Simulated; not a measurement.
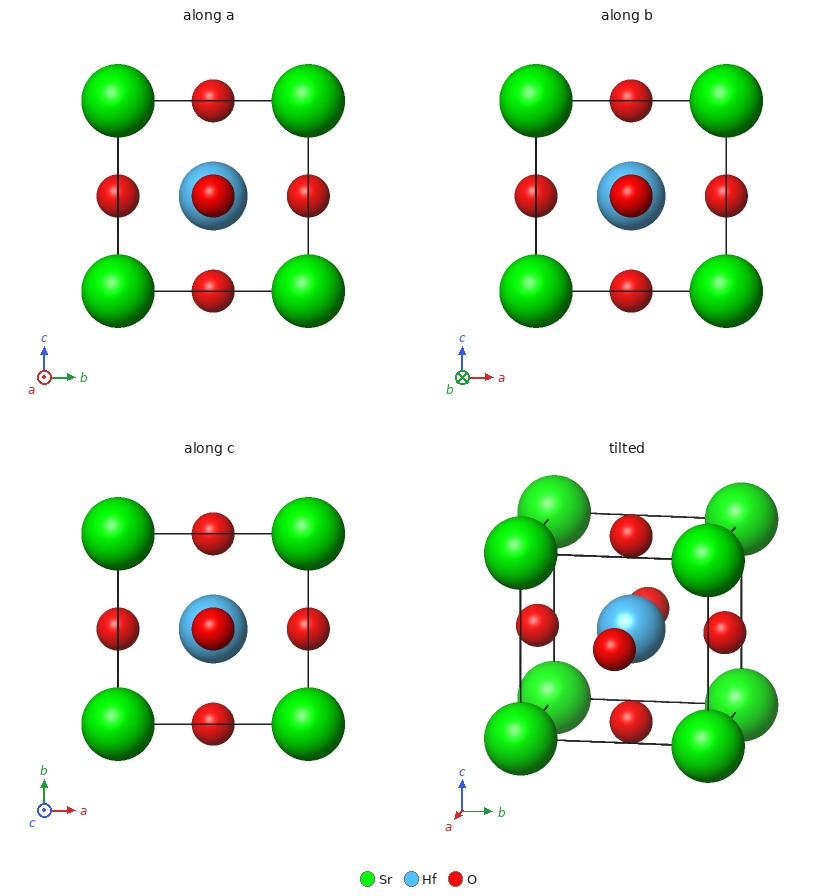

Structure drawing (spheres-only), viewed along the a axis, along the b axis, along the c axis and slightly off an axis. The parallelepiped is the conventional unit cell.

Lattice parameters: a = 4.1181 Å, b = 4.1181 Å, c = 4.1181 Å, α = 90.000°, β = 90.000°, γ = 90.000°.

### Reconstruct the structure as a CIF in P1 with every atom of the cell.

```cif
data_structure
_symmetry_space_group_name_H-M 'P 1'
_symmetry_Int_Tables_number 1
_cell_length_a 4.1181
_cell_length_b 4.1181
_cell_length_c 4.1181
_cell_angle_alpha 90.000
_cell_angle_beta 90.000
_cell_angle_gamma 90.000
_cell_volume 69.84
loop_
_atom_site_label
_atom_site_type_symbol
_atom_site_fract_x
_atom_site_fract_y
_atom_site_fract_z
_atom_site_occupancy
Sr1 Sr 0.0000 0.0000 0.0000 1
Hf1 Hf 0.5000 0.5000 0.5000 1
O1 O 0.5000 0.5000 0.0000 1
O2 O 0.5000 0.0000 0.5000 1
O3 O 0.0000 0.5000 0.5000 1
```

Starting structure: a structure type filled with these elements by a generator (whether the compound takes this form wasn't checked). Earlier steps of the study may have refined or changed the cell and positions. A calculation with the program used it as input.

Run time: the PBE single point behind this (5 atoms in its input) took 1.8 s of wall time on 2 threads of AMD EPYC 7R13 (Zen 3), with a peak memory of 0.52 GiB. Command: `dft run input.yaml --threads 2 --pin off --max-ram 29491MiB --backend cpu --events-out ev --progress --plain --runs-dir out`. The host was shared, so the time is rough. The program was a development build.
